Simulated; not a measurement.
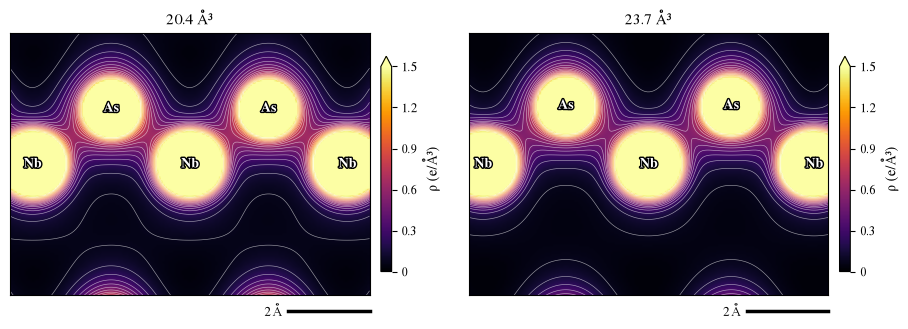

NbAs. The valence pseudo-density of cells scaled evenly to different volumes (given per atom above each panel), on the (11̄0) plane of each (indices in the axes of the cell below), at one length scale and on one colour scale.

Started from the zinc blende prototype, which need not be the ambient phase.

All numbers below come from an electronic-structure code, DFT PBEsol, scalar-relativistic, plane waves, PAW.

Core electrons are frozen (PAW), and the valence fields are smoothed inside the atomic spheres.

The largest cell:

```
Nb As
1.0
     0.00000    2.87236    2.87236
     2.87236    0.00000    2.87236
     2.87236    2.87236    0.00000
Nb As
1 1
Direct
  0.00000 0.00000 0.00000
  0.25000 0.25000 0.25000
```

| volume (Å³/atom) | Nb–As contact in the plane (Å) | ρ at its midpoint (e/Å³) | pressure (GPa) | 
| --- | --- | --- | --- |
| 20.38 | 2.366 | 0.644 | 20.9 | 
| 22.75 | 2.454 | ? | ? | 
| 23.70 | 2.488 | 0.536 | 0.0 | 

Q: What values belong in the row with question marks?

A: Over the known rows ln ρ falls by 1.50 per Å of Nb–As distance (the line through the two), which gives 0.564 e/Å³ at 2.454 Å; the calculation gives 0.564 e/Å³. For the pressure, a straight line in volume between the neighbouring rows gives 6.0 GPa; the calculation gives 4.5, lower because pressure rises ever faster on compression.

Wall times with 2 atoms in the input: PBEsol single point (2 runs), 3.7 to 7.7 s each on one thread of virtual AMD Turin (Zen 5); PBEsol cell relaxation, 38 s on one thread of Intel Xeon at 2.7 GHz. Launch command: `dft run input.yaml --threads 1 --pin off --max-ram 2560MiB --backend cpu --events-out ev --progress --plain --runs-dir out`. This isn't a like-for-like benchmark. The hosts were shared, so the times are rough. The program was a development build.
